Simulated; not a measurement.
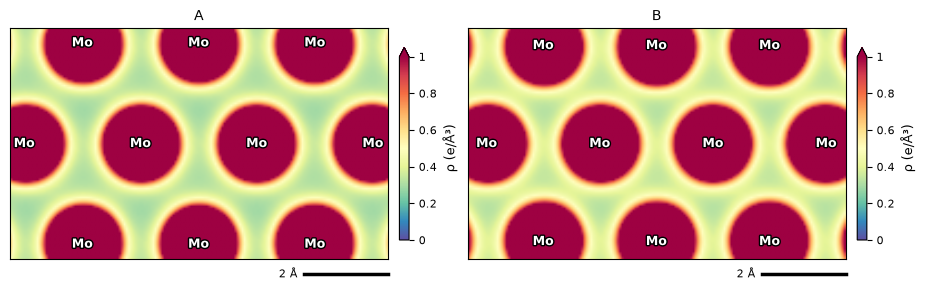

Mo. The valence charge density (pseudo) of two cells that differ in size, on the (001) plane of each (indices in the axes of the calculation cell), at one length scale and on one colour scale; one has 14.7 and the other 15.9 Å³ an atom.

Method: DFT, LDA (PW92), plane waves (420 eV) with PAW, scalar-relativistic.

The density is the valence pseudo-density of a PAW calculation; it isn't the true density close to the nuclei.

The larger cell:

```
Mo
1.0
     2.77019    0.00000    0.00000
    -1.38509    2.39905    0.00000
     0.00000    0.00000    9.56580
Mo
4
Direct
  0.00000 0.00000 0.00000
  0.00000 0.00000 0.50000
  0.33333 0.66667 0.25000
  0.66667 0.33333 0.75000
```

The smaller cell: a = 2.697 Å, b = 2.697 Å, c = 9.314 Å, α = 90.00°, β = 90.00°, γ = 120.00°.

Question: Which panel shows the smaller cell, and what does the compression change?

Answer: Panel B is the smaller cell, by 8 % in volume. From the larger cell to the smaller, Mo–Mo goes from 2.77 to 2.70 Å, and the density at its midpoint from 0.36 to 0.4 e/Å³; the pressure goes from −10 to 12 GPa.

Of two timed runs behind this (inputs of 4 atoms), the shorter took 4.7 s of wall time and the longer 5.4 s, on 2 threads of Arm Neoverse V1. Launch command: `dft run input.yaml --threads 2 --pin off --max-ram 5120MiB --backend cpu --events-out ev --progress --plain --runs-dir out`. The hosts were shared, and the program was a development build.
